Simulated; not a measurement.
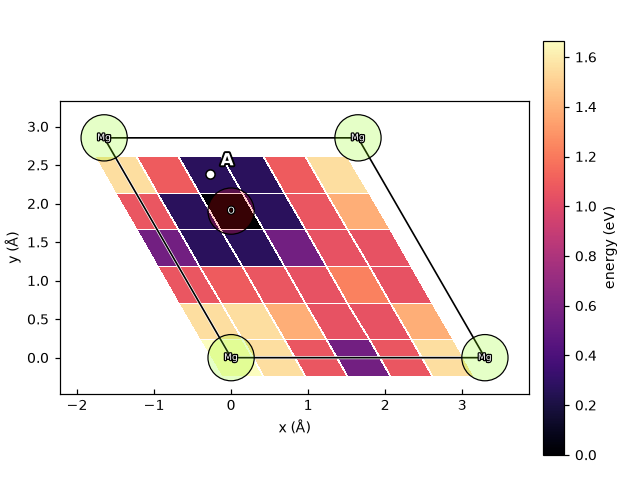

Pt on a two-dimensional sheet of MgO of the honeycomb type (8 atoms of substrate and one adsorbate in a 2 × 2 cell). 
- Pt is moved over the surface cell; relaxed at each place: the height of the adsorbate's atoms; substrate rigid; the origin of the map has the adsorbate above Mg1.
- Places are given modulo a cell vector. The map is drawn in real space over the plane of the surface.
- The scan uses a 6 × 6 grid; 10 points were computed and 26 follow by symmetry.
- Places are given in fractions of the 1 × 1 surface cell.
- Energies: eV, counted from the lowest grid point.
- Energies and slopes of some neighbouring points disagree (a jump in structure or state, or too coarse a mesh). The magnetic moment jumps between some neighbouring points.
- All numbers below come from an electronic-structure code, DFT PBE+D3(BJ), scalar-relativistic, plane waves, PAW. Settings: cutoff 420 eV, k-mesh 6×6×1, gaussian smearing 0.05 eV, spin-polarised.

Drawn: one coloured cell a grid point, labelled circles for the atoms of the top layer, the outline of one cell of the plane, the point A.

Is A at rest? If not, where is it pushed?

A, at (2/6, 5/6) of the cell vectors, is not a stationary point. The computed force is 1.1 eV/Å in the plane, pointing down and right in the picture (components 0.9 and −0.7 eV/Å).

PAW datasets: the set soft_1.

The run behind this (9 atoms in its input) took 20 min of wall time on 2 threads of Intel Xeon 6975P-C (Granite Rapids). Launch command: `dft run input.yaml --threads 2 --pin off --max-ram 6144MiB --backend cpu --events-out ev --progress --plain --runs-dir out`. The host was shared, and the program was a development build.
